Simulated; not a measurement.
System: La₂O₃.

How it was computed, with an electronic-structure code: relaxed lattice of one prototype by several density functionals, zero stress, symmetry kept, spin-unpolarised plane waves.

```
            setting         value
          prototype  A-type La2O3
      atoms in cell             5
periodic directions             3
```

What does the calculation give for the volume per atom by functional? The cases: LDA; PBEsol; r2SCAN; PBE.

The least value, 15.539 Å³, is that of LDA, and the largest, 16.643 Å³, that of PBE.

| functional | volume per atom (Å³) | lattice constant a (Å) | lattice constant c (Å) |
| --- | --- | --- | --- |
| LDA | 15.539 | 3.883 | 5.951 |
| PBEsol | 15.964 | 3.906 | 6.041 |
| r2SCAN | 16.431 | 3.935 | 6.126 |
| PBE | 16.643 | 3.940 | 6.189 |

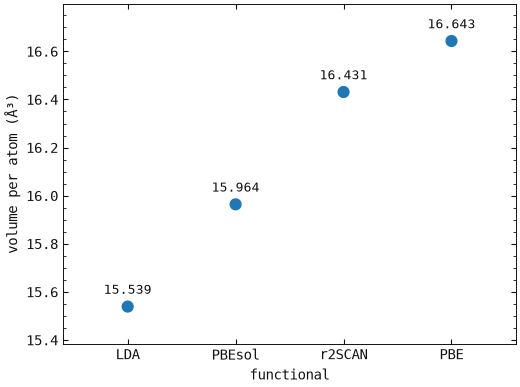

Time and hardware: 4 timed runs behind this (inputs of 5 atoms) took 11 to 20 s of wall time each, on 2 threads of AMD EPYC 7R13 (Zen 3). The hosts were shared, so the times are rough. The program was a development build.
